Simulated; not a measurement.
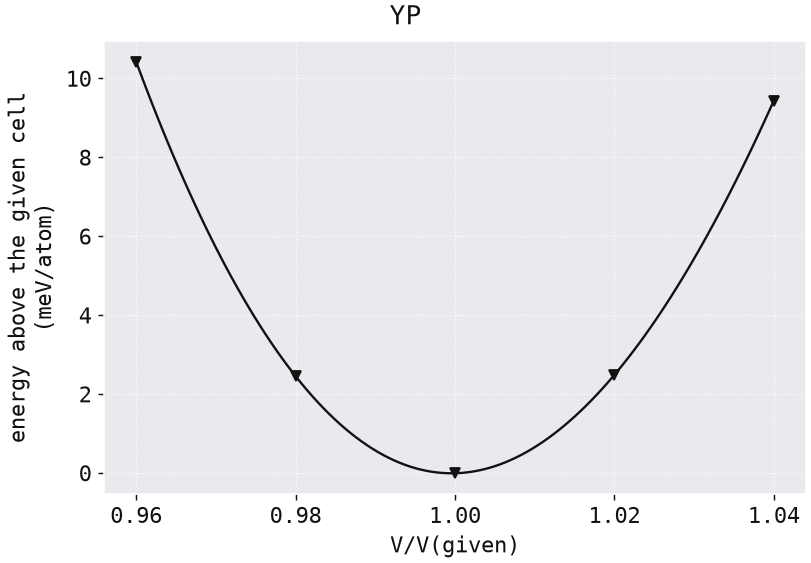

Figure. Energy above the given cell against V/V(given) for YP, space group Fm-3m (No. 225) (cell built by us, not taken from a database).

V(given) is 22.00 Å³/atom.

A third-order Birch–Murnaghan fit gives V0 = 21.99 Å³/atom, B0 = 90.3 GPa and B′ = 4.3. The energy above the given cell is 10.42 meV/atom at V/V(given) 0.96 and 9.44 meV/atom at 1.04; the lowest computed point is at V/V(given) 1.00 (0.00 meV/atom). The solid is metallic at every point.

Method: plane-wave density functional theory, PAW datasets, Gaussian smearing 0.05 eV: equation of state, the given cell scaled in volume with shape and atoms relaxed at each volume (as far as symmetry leaves them free); third-order Birch-Murnaghan fit. Level: PBEsol, no spin polarisation.

PAW set soft_2; wave cutoff 420 eV; k mesh 10×10×10; symmetry use detected.

Cell as given: a = 3.963 Å, b = 3.963 Å, c = 3.963 Å, α = 60.00°, β = 60.00°, γ = 60.00°; 2 atoms.

Run times: 5 of the runs behind this (PBEsol single point; inputs of 2 atoms) took 1.1 to 3.5 s of wall time each (median 1.1 s), on 4 threads (processor not recorded). The program was a development build.
